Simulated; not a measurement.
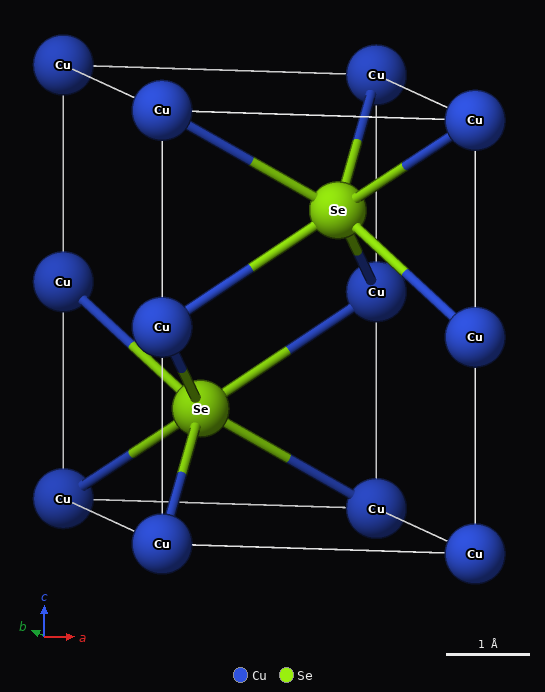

The starting point is crystalline CuSe (built on the NiAs type). The picture is a ball-and-stick view of the cell of the calculation, seen slightly off an axis.

Level of theory: DFT PBE, scalar-relativistic, plane waves, PAW. Set-up: plane-wave cutoff 420 eV; k-point mesh 10 × 10 × 6; occupations gaussian; smearing width 0.05 eV; collinear spin.

The variant: The cell is strained by +1.5 % along [3 0 2], −1.5 % along [3 0 −2], none along the third axis (volume 0.0 %), the atoms keeping their fractional coordinates. No relaxation follows.

The input:
```yaml
crystal:
  lattice:
    - [3.8695289213, 0.0, 0.0580429338]
    - [-1.9347644607, 3.3511103465, -0.0290214669]
    - [0.0795193318, 0.0, 5.3012887857]
  atoms:
    - { symbol: Cu, position: [0.0, 0.0, 0.0], spin: 0.05 }
    - { symbol: Cu, position: [0.0, 0.0, 0.5], spin: 0.05 }
    - { symbol: Se, position: [0.3333333333, 0.6666666667, 0.25] }
    - { symbol: Se, position: [0.6666666667, 0.3333333333, 0.75] }
basis:
  ecutwfc: 420
  ecutrho_ratio: 4
kpoints:
  mp_grid: { grid: [10, 10, 6] }
hamiltonian:
  xc: pbe
scf:
  occupations: { method: gaussian, width: 0.05 }
output:
  forces: true
  stress: true
  eigenvalues: true
  populations: true
magnetization:
  spin_polarized: true
```

Run as
```bash
dft run input.yaml --threads 2 --pin off --max-ram 2662MiB --backend cpu --events-out ev --progress --plain --runs-dir out
```

Q: What is the effect?

A: The energy changes by less than 1 meV per atom. The pressure goes from 0.0 to 0.1 GPa. The principal stresses (compression positive) are 0.4 GPa roughly along [1 0 −1], −0.1 GPa along [3 0 2], none along the third axis. The forces stay under 0.01 eV/Å. It is metallic before and after. Some distances before and after: Cu–Se 2.598 → 2.568 to 2.627 Å. The space group (tolerance 0.01 Å) goes from P6_3/mmc (No. 194) to C2/c (No. 15).

Drawn alike, the variant:

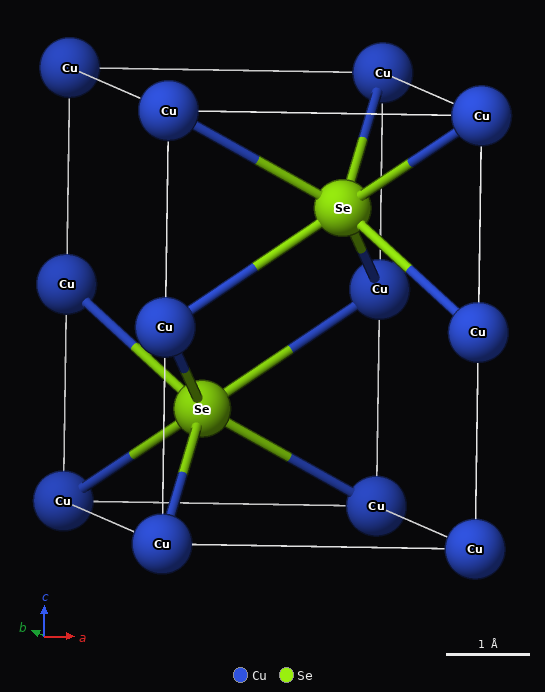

Wall times with 4 atoms in the input: PBE single point, 51 s; PBE cell relaxation, 82 s. They ran on 2 threads of Arm Neoverse V1. This isn't a like-for-like benchmark. The hosts were shared, so the times are rough. The program was a development build.
